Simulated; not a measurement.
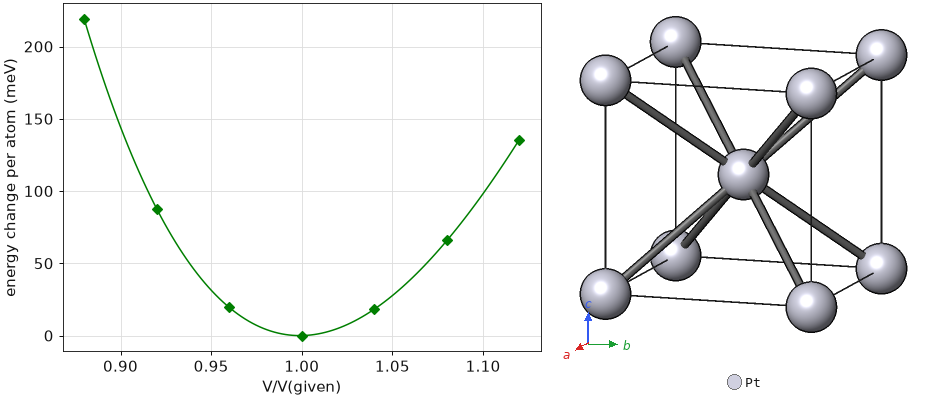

Plotted: energy change per atom against V/V(given) for Pt, space group Im-3m (No. 229). The conventional cell is drawn beside the plot.

The given structure:
```
Pt
1.0
    -1.58205    1.58205    1.58205
     1.58205   -1.58205    1.58205
     1.58205    1.58205   -1.58205
Pt
1
Direct
  0.00000 0.00000 0.00000
```

Calculation: plane-wave DFT, scalar-relativistic PAW made under PBE with cores redone for the functional, no dispersion; the given relaxed cell is scaled uniformly, energy at zero smearing counts from the unscaled cell, pressure at the given Fermi-Dirac smearing is positive in compression. Level: PBE, spin-polarised. The state reached is without moments.

```json
{"setting": "wave cutoff", "value": "420 eV"}
{"setting": "smearing width", "value": "0.05 eV"}
{"setting": "k mesh", "value": "23×23×23"}
```

V(given) is 15.84 Å³/atom.

From this curve and the settings, what does the calculation give for the pressure at the same points?

The pressure falls from 42.60 GPa at V/V(given) 0.88 to −19.90 GPa at 1.12, and changes sign near 1.00.

| V/V(given) | pressure (GPa) |
| --- | --- |
| 0.88 | 42.60 |
| 0.92 | 24.59 |
| 0.96 | 10.64 |
| 1.00 | −0.20 |
| 1.04 | −8.58 |
| 1.08 | −15.01 |
| 1.12 | −19.90 |

Cost: 7 timed runs behind this (PBE equation of state) took 2.4 to 3.6 s of wall time each (median 2.6 s), on 2 threads of Arm Neoverse V2. Launch command: `dft run input.yaml --threads 2 --pin off --max-ram 6144MiB --backend cpu --events-out ev --progress --plain --runs-dir out`. The hosts were shared, so the times are rough. The program was a development build.
